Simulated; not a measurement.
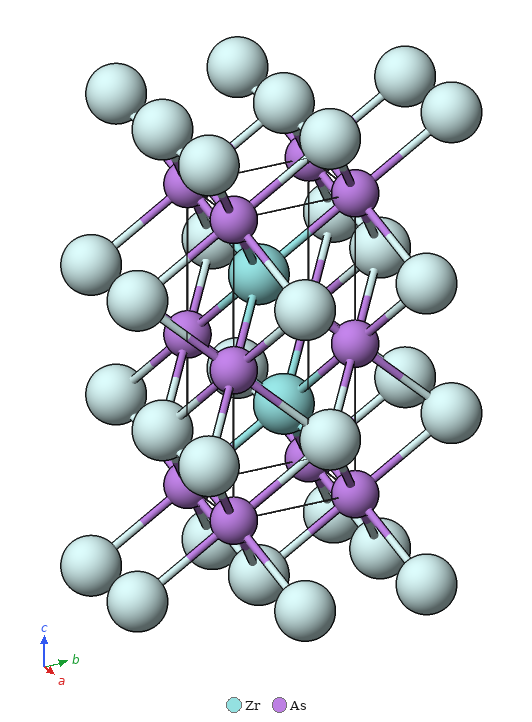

The crystal in a ball-and-stick representation, seen slightly off an axis. One conventional unit cell is framed, with atoms on its boundary repeated. Atoms outside the box are added where they are bonded to one inside, in fainter colours.

ZrAs, anti-NiAs type, space group P6_3/mmc (No. 194), a = 3.765 Å, b = 3.765 Å, c = 6.696 Å, α = 90.00°, β = 90.00°, γ = 120.00°. The structure was taken from a structure type filled with these elements by a generator (whether the compound takes this form wasn't checked). Earlier steps of the study, as a rule a relaxation of our own, may have changed the cell and positions, so they can lie some per cent off the listed ones. An electronic-structure calculation with the program was run on it.

This one geometry was computed with an electronic-structure code (DFT, plane waves, PAW) at four levels of theory: PBEsol, LDA, PBE with spin-orbit coupling and r2SCAN.

**Which level gives the highest pressure at this volume, and what does that say about its equilibrium volume?**

Highest: PBE with spin-orbit coupling (0.0 GPa), which points to the largest equilibrium volume. Lowest, with the smallest volume: LDA (-6.8 GPa). Levels within 0.5 GPa of each other can't be told apart.

**How does the band gap change with the level of theory?**

All levels give a metal.

**Collect the results in a table.**

| level | cutoff (eV) | k-mesh of the run's cell | gap (eV) | pressure (GPa) |
| --- | --- | --- | --- | --- |
| PBEsol | 420 | 10×10×6 | metal | -4.2 |
| LDA | 420 | 10×10×6 | metal | -6.8 |
| PBE with spin-orbit coupling | 420 | 10×10×6 | metal | 0.0 |
| r2SCAN | 500 | 10×10×6 | metal | -0.6 |

Gaps are taken on the k-mesh or band path of each run.

Wall time of the runs with 4 atoms in the input: PBEsol single point, 5.1 s; LDA single point, 5.2 s; r2SCAN single point, 13 s; PBE single point with spin-orbit coupling, 49 s. They ran on 2 threads of Arm Neoverse V2. Launch command: `dft run input.yaml --threads 2 --pin off --max-ram 2662MiB --backend cpu --events-out ev --progress --plain --runs-dir out`. The times give a sense of scale, and aren't a controlled comparison. The hosts were shared with other jobs. The program was a development build.
